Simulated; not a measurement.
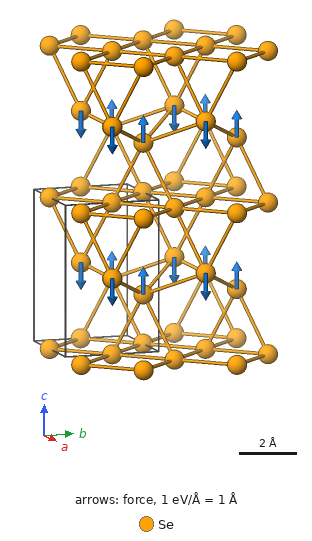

Starting geometry of a crystal of Se (a generated structure, set up in Cmme) (coarse preliminary run) with the computed forces as blue arrows. A ball-and-stick model of the cell of the calculation, repeated 2 × 2 × 2 with one cell outlined, seen slightly off an axis.

These are results of an electronic-structure code, DFT PBE, scalar-relativistic, plane waves, PAW, not measurements. (plane-wave cutoff 420 eV; k-point mesh 6 × 6 × 4; occupations gaussian; smearing width 0.1 eV; no spin polarisation; cell and atoms relaxed; force threshold 0.04 eV/Å; at most 70 steps)

### What follows when this structure is relaxed?

It isn't relaxed: the largest force vector, on Se atoms, is 0.99 eV/Å. The atoms end up moving mostly along the starting forces (cosine between the two patterns 1.00). Over 7 accepted moves (9 points after the start) the energy falls by 763 meV per atom. The largest force component goes from 0.99 to 0.034 eV/Å. Pressure: 46.99 GPa at the start and 0.26 GPa at the end. The SCF was repeated twice at an unchanged geometry on a basis and grid sized afresh for the cell, which shifted the energy by 3.5 meV per atom at most. The largest moves relative to the cell, 0.084 Å, are those of Se atoms. The volume changes by +37.9 %, with a = b 3.470 → 3.994 Å (+15.1 %), c 5.416 → 5.646 Å (+4.2 %), γ 90.0° → 86.5°. Among the contacts that change: Se–Se 2.453 → 2.909 Å, Se–Se 2.630 → 3.023 Å, Se–Se 2.454 → 2.737 Å, Se–Se 2.548 → 2.817 Å. Among the angles between lasting bonds that change: Se–Se–Se 137.7° → 146.6°, Se–Se–Se 57.5° → 62.2°, Se–Se–Se 108.4° → 104.3°. The space group stays Cmme (No. 67).

Run time: the PBE cell relaxation behind this (4 atoms in its input) took 69 s of wall time on one thread of Arm Neoverse V1, with a peak memory of 0.39 GiB. Command: `dft run input.yaml --threads 1 --pin off --max-ram 2560MiB --backend cpu --events-out ev --progress --plain --runs-dir out`. The host was shared, so the time is rough. The program was a development build.
